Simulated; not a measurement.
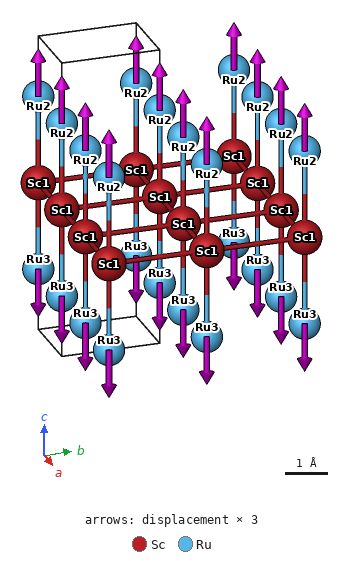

This is a relaxation of solid ScRu2 (a generated structure, set up in Cmmm) (coarse preliminary run). The starting structure is drawn; purple arrows show the displacements (the part carried along by the change of the cell is left out), magnified 3 times.

Style: ball-and-stick. Shown: the cell of the calculation, repeated 3 × 2 × 1 with one cell outlined, slightly off an axis.

Level of theory: DFT PBE, scalar-relativistic, plane waves, PAW. (plane-wave cutoff 420 eV; k-point mesh 6 × 6 × 4; occupations gaussian; smearing width 0.1 eV; no spin polarisation; cell and atoms relaxed; force threshold 0.04 eV/Å; at most 70 steps)

> Which element moves most?

Ruthenium: up to 0.41 Å, against 0.00 Å for scandium.

> Describe the change and its energy.

The largest moves relative to the cell, 0.41 Å, are those of Ru2 and Ru3. Ru3 goes along −c. Sc stays in place. The drawn cell changes as follows: a = b 2.714 → 2.758 Å (+1.6 %), c 7.380 → 7.615 Å (+3.2 %), γ 106.3° → 119.9°; the volume changes by −3.8 %. Some distances before and after: Ru2–Ru3 3.036 → 2.321 Å, Ru2–Ru2 3.255 → 2.761 Å, Sc1–Sc1 3.255 → 2.761 Å, Sc1–Ru2 2.172 → 2.647 Å. New near contacts form, among them: Ru2–Ru3 (3.04 → 2.32 Å). Among the angles between lasting bonds that change: Sc1–Sc1–Sc1 106.3° → 119.9°, Sc1–Sc1–Sc1 73.7° → 60.1°. The space group (tolerance 0.01 Å) goes from Cmmm (No. 65) to P6/mmm (No. 191). Over 6 accepted moves (7 points after the start) the energy falls by 2.122 eV per cell of the calculation. Largest force component: 3.3 eV/Å at the start, 0.017 eV/Å at the end. Pressure: 7.03 GPa at the start and 0.14 GPa at the end. The SCF was repeated once at an unchanged geometry on a basis and grid sized afresh for the cell, which shifted the energy by 1.2 meV per cell of the calculation at most.

Limits of the set-up: the k-point mesh may be coarse for a cell with partly filled bands.

The PBE cell relaxation behind this (3 atoms in its input) took 16 s on one thread of Intel Xeon Platinum 8488C (Sapphire Rapids), with a peak memory of 0.43 GiB. Command: `dft run input.yaml --threads 1 --pin off --max-ram 2560MiB --backend cpu --events-out ev --progress --plain --runs-dir out`. The host was shared, so the time is rough. The program was a development build.
